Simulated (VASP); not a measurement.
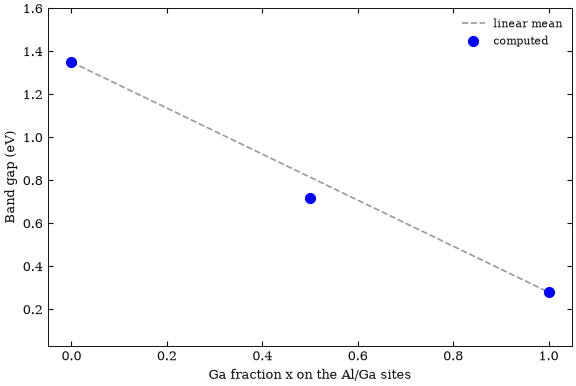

Band gap against composition for ordered alloys between AlAs (x = 0) and GaAs (x = 1) on the zincblende lattice, each cell relaxed with r2SCAN. Gaps are the smallest over the k points computed, and direct or indirect in the zone of each ordered cell. Computed with VASP: LDA, VASP PAW recommended LDA set, no spin polarisation, no spin-orbit coupling.

How large is the bowing?

Answer. With b = (linear mean − gap)/[x(1 − x)], the cells give 0.4 eV for AlGaAs₂ (CuPt order).

```csv
cell,x,atoms,space group,volume (Å³/atom),gap (eV),kind
AlAs,0.00,2,F-43m,22.88,1.35,indirect
AlGaAs₂,0.50,4,R3m (CuPt order),22.83,0.72,direct
GaAs,1.00,2,F-43m,22.74,0.28,direct
```

The end compounds differ in kind (AlAs indirect, GaAs direct), so a band edge changes place along the series and b mixes that crossover with true bowing. The end compounds differ by 0.2 % in lattice parameter (cube root of the volume). Small ordered cells aren't random alloys; their gaps depend on the ordering. Spin-orbit coupling is left out, which matters for As. LDA, GGA and most meta-GGA functionals understate gaps. AlGaAs₂: the cell was built by a generator and needn't be a form met in nature.

Cost: one of the runs behind this, the LDA single point (4 atoms in its input), took 2.6 min on one MPI rank of Intel Xeon 6975P-C. Launch command: `mpirun -np 1 vasp_std`. The host was shared with other jobs, which can slow a run.
